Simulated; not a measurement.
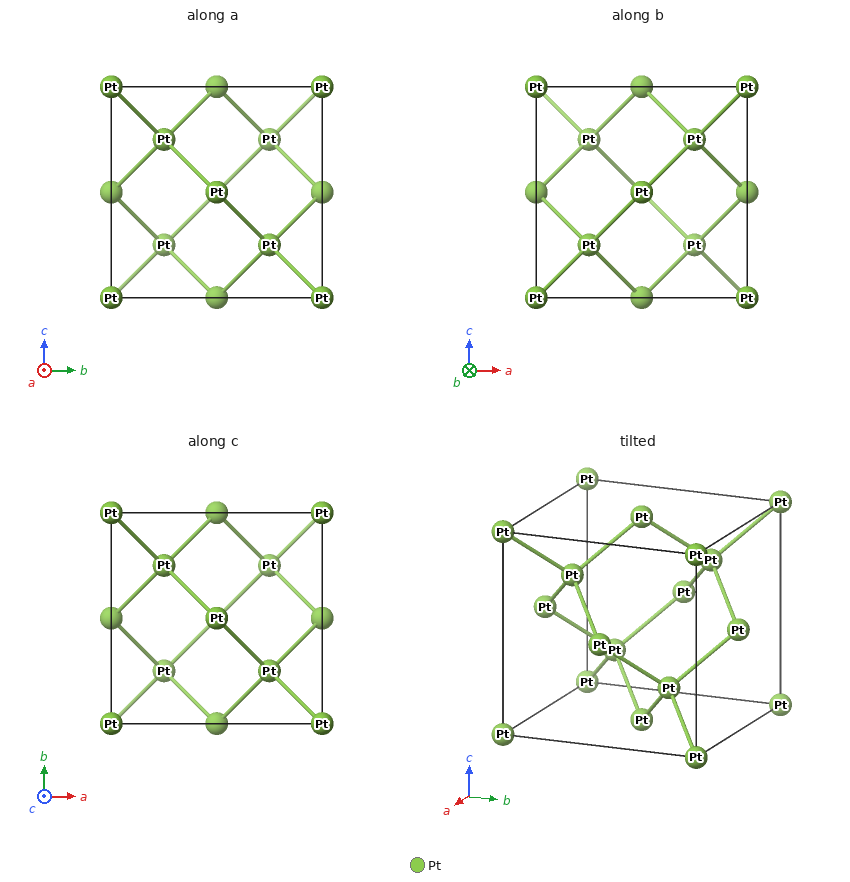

The crystal in a ball-and-stick representation, seen along the a axis, along the b axis, along the c axis and slightly off an axis. The conventional unit cell is drawn as a box.

Lattice parameters: a = 5.9300 Å, b = 5.9300 Å, c = 5.9300 Å, α = 90.000°, β = 90.000°, γ = 90.000°.

### Turn the picture into a CIF in P1 with every atom of the cell.

```cif
data_structure
_symmetry_space_group_name_H-M 'P 1'
_symmetry_Int_Tables_number 1
_cell_length_a 5.9300
_cell_length_b 5.9300
_cell_length_c 5.9300
_cell_angle_alpha 90.000
_cell_angle_beta 90.000
_cell_angle_gamma 90.000
_cell_volume 208.52
loop_
_atom_site_label
_atom_site_type_symbol
_atom_site_fract_x
_atom_site_fract_y
_atom_site_fract_z
_atom_site_occupancy
Pt1 Pt 0.7500 0.7500 0.2500 1
Pt2 Pt 0.0000 0.5000 0.5000 1
Pt3 Pt 0.7500 0.2500 0.7500 1
Pt4 Pt 0.0000 0.0000 0.0000 1
Pt5 Pt 0.2500 0.7500 0.7500 1
Pt6 Pt 0.5000 0.5000 0.0000 1
Pt7 Pt 0.2500 0.2500 0.2500 1
Pt8 Pt 0.5000 0.0000 0.5000 1
```

The structure comes from a structure type filled with this element by a generator (whether the element takes this form wasn't checked). Earlier steps of the study may have refined or changed the cell and positions. A calculation with the program used it as input.

At this level of theory the cell isn't at rest (stretched, at -7 GPa), so its distances can differ from those at equilibrium, the more so the softer the solid.

Time and hardware: the PBE equation of state behind this (2 atoms in its input) took 5.3 s on one thread of Intel Xeon Platinum 8259CL (Skylake/Cascade Lake). The command was `dft run input.yaml --threads 1 --pin off --max-ram 3584MiB --backend cpu --events-out ev --progress --plain --runs-dir out`. The host was shared, so the time is rough. The program was a development build.
